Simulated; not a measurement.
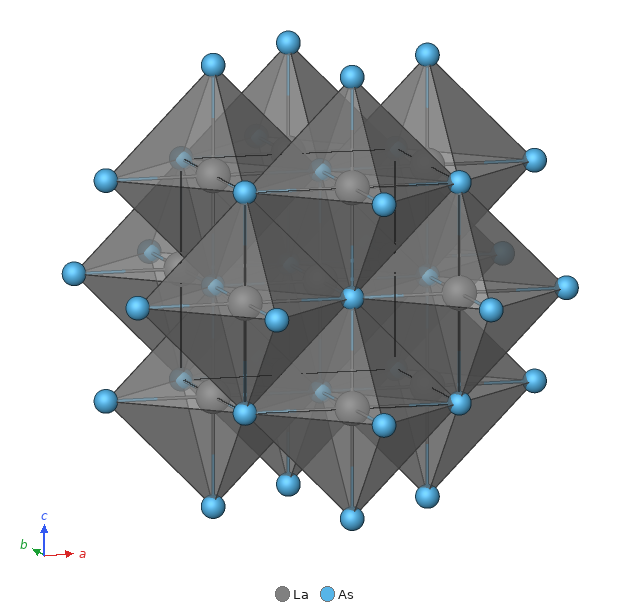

Shown here is a polyhedral view of the crystal, taken slightly off an axis. The wireframe shows the conventional unit cell. Some atoms of the next cells are drawn as well.

LaAs, rock salt (NaCl type), space group Fm-3m (No. 225), a = 6.195 Å, b = 6.195 Å, c = 6.195 Å, α = 90.00°, β = 90.00°, γ = 90.00°. The model was built from a structure type known for this compound. Earlier steps of the study may have refined or changed the cell and positions. It went into a calculation with the program.

This one geometry was computed with an electronic-structure code (DFT, plane waves, PAW) at four levels of theory: PBE, PBE with spin-orbit coupling, LDA and PBEsol.

Which level gives the highest pressure at this volume, and what does that say about its equilibrium volume?

Answer. Highest: PBE (0.0 GPa) and PBE with spin-orbit coupling (-0.1 GPa), which points to the largest equilibrium volume. Lowest, with the smallest volume: LDA (-4.2 GPa). Levels within 0.5 GPa of each other can't be told apart.

How does the band gap change with the level of theory?

Answer. All levels give a metal.

Collect the results in a table.

Answer.
| level | cutoff (eV) | k-mesh of the run's cell | gap (eV) | pressure (GPa) |
| --- | --- | --- | --- | --- |
| PBE | 420 | 10×10×10 | metal | 0.0 |
| PBE with spin-orbit coupling | 420 | 10×10×10 | metal | -0.1 |
| LDA | 420 | 10×10×10 | metal | -4.2 |
| PBEsol | 420 | 10×10×10 | metal | -2.7 |

Gaps are taken on the k-mesh or band path of each run.

Wall-clock times with 2 atoms in the input: PBEsol single point, 1.4 s; LDA single point, 1.4 s; PBE single point, 7.2 s; PBE single point with spin-orbit coupling, 9.4 s. They ran on 2 threads of Intel Xeon Platinum 8488C (Sapphire Rapids). The times give a sense of scale, and aren't a controlled comparison. The hosts were shared, so the times are rough. The program was a development build.
